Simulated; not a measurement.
System: BiClO.

Method: relaxed lattice of one prototype by several density functionals, zero stress, symmetry kept, spin-unpolarised plane waves. All runs: no spin-orbit coupling.

- prototype: PbFCl type
- atoms in cell: 6
- periodic directions: 3

Predict the volume per atom by functional. The cases: r2SCAN+rVV10; PBE-D3(BJ); PBE-D4.

r2SCAN+rVV10 gives 18.569 Å³, PBE-D3(BJ) 18.684 Å³ and PBE-D4 18.695 Å³. The lattice constant a, in Å, is 3.887 for r2SCAN+rVV10, 3.907 for PBE-D3(BJ) and 3.906 for PBE-D4. The lattice constant c, in Å, is 7.375 for r2SCAN+rVV10, 7.345 for PBE-D3(BJ) and 7.352 for PBE-D4.

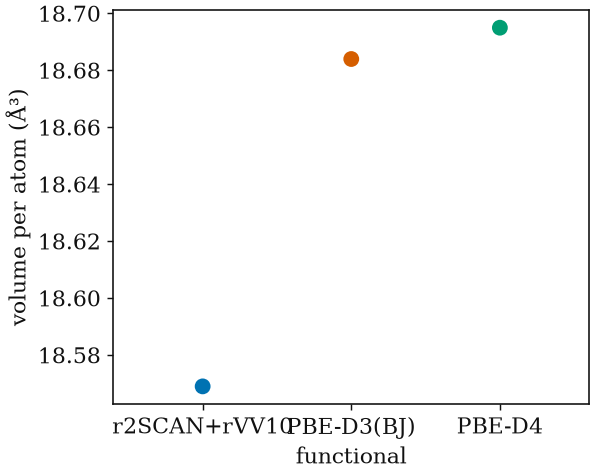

Time and hardware: 3 timed runs behind this (inputs of 6 atoms) took 8.4 to 36 s of wall time each, on 4 threads of Arm Neoverse V1. The hosts were shared, and the program was a development build.
